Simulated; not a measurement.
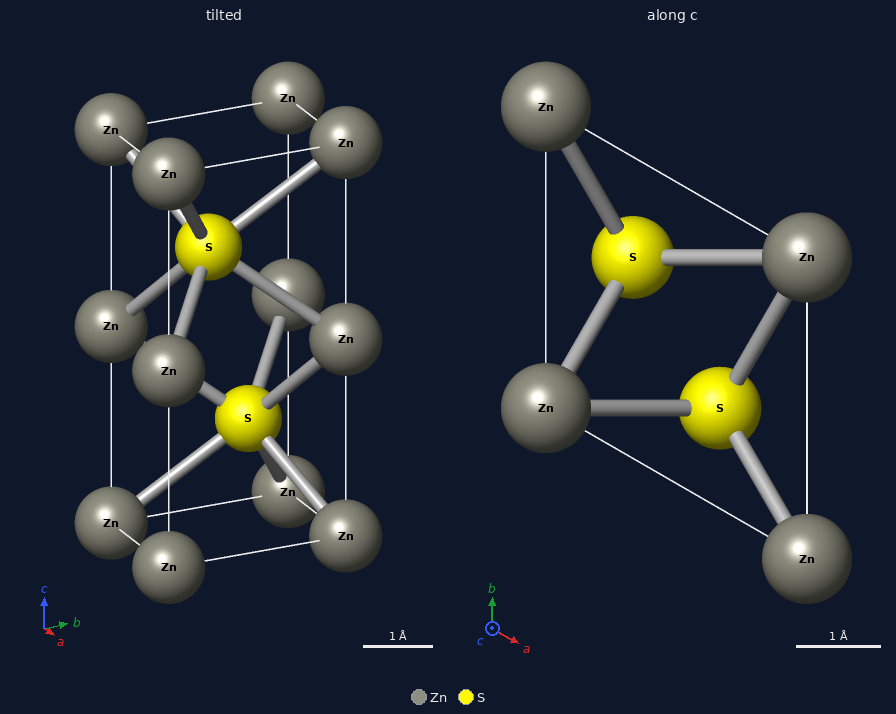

View slightly off an axis and along the c axis, drawn as a ball-and-stick model. The parallelepiped is the conventional unit cell.

ZnS, nickel arsenide (NiAs) type, space group P6_3/mmc (No. 194), a = 3.590 Å, b = 3.590 Å, c = 5.880 Å, α = 90.00°, β = 90.00°, γ = 120.00°. The model was built from a structure type filled with these elements by a generator (whether the compound takes this form wasn't checked). Earlier steps of the study may have refined or changed the cell and positions. It was run through an electronic-structure code as a DFT input.

This one geometry was computed with an electronic-structure code (DFT, plane waves, PAW) at six levels of theory: PBE0, PBE, r2SCAN, dielectric-dependent PBE0 (fraction 1/eps_inf of PBE), LDA and r2SCANh. It was relaxed beforehand with r2SCAN.

Question: Which level gives the highest pressure at this volume, and what does that say about its equilibrium volume?

Answer: Highest: PBE (2.3 GPa), which points to the largest equilibrium volume. Lowest, with the smallest volume: LDA (-5.3 GPa). Levels within 0.5 GPa of each other can't be told apart.

Question: How does the band gap change with the level of theory?

Answer: LDA: a gap of 0.13 eV, indirect; PBE: a gap of 0.38 eV, indirect; r2SCAN: a gap of 0.82 eV, indirect; dielectric-dependent PBE0 (fraction 1/eps_inf of PBE): a gap of 1.02 eV, indirect; r2SCANh: a gap of 1.46 eV, indirect; PBE0: a gap of 2.14 eV, indirect.

Question: Collect the results in a table.

Answer:
| level | cutoff (eV) | k-mesh of the run's cell | gap (eV) | pressure (GPa) |
| --- | --- | --- | --- | --- |
| PBE0 | 420 | 6×6×4 | 2.14 | 0.7 |
| PBE | 420 | 12×12×4 | 0.38 | 2.3 |
| r2SCAN | 500 | 12×12×4 | 0.82 | 0.0 |
| dielectric-dependent PBE0 (fraction 1/eps_inf of PBE) | 420 | 6×6×4 | 1.02 | 1.6 |
| LDA | 420 | 12×12×4 | 0.13 | -5.3 |
| r2SCANh | 500 | 6×6×4 | 1.46 | -0.1 |

Gaps are taken on the k-mesh, the band path or extra points of each run.

Timing: 6 timed runs behind this (inputs of 4 atoms) needed 5.7 s to 5.8 min of wall time each (median 94 s), on 2 threads of Arm Neoverse N1. Among them: LDA single point, 5.7 s; PBE band structure, 7.9 s; r2SCAN single point, 16 s; PBE0 single point, 2.9 min; r2SCANh single point, 4.4 min. Launch command: `dft run input.yaml --threads 2 --pin off --max-ram 2211MiB --backend cpu --events-out ev --progress --plain --runs-dir out`. The times give a sense of scale, and aren't a controlled comparison. The hosts were shared with other jobs. The program was a development build.
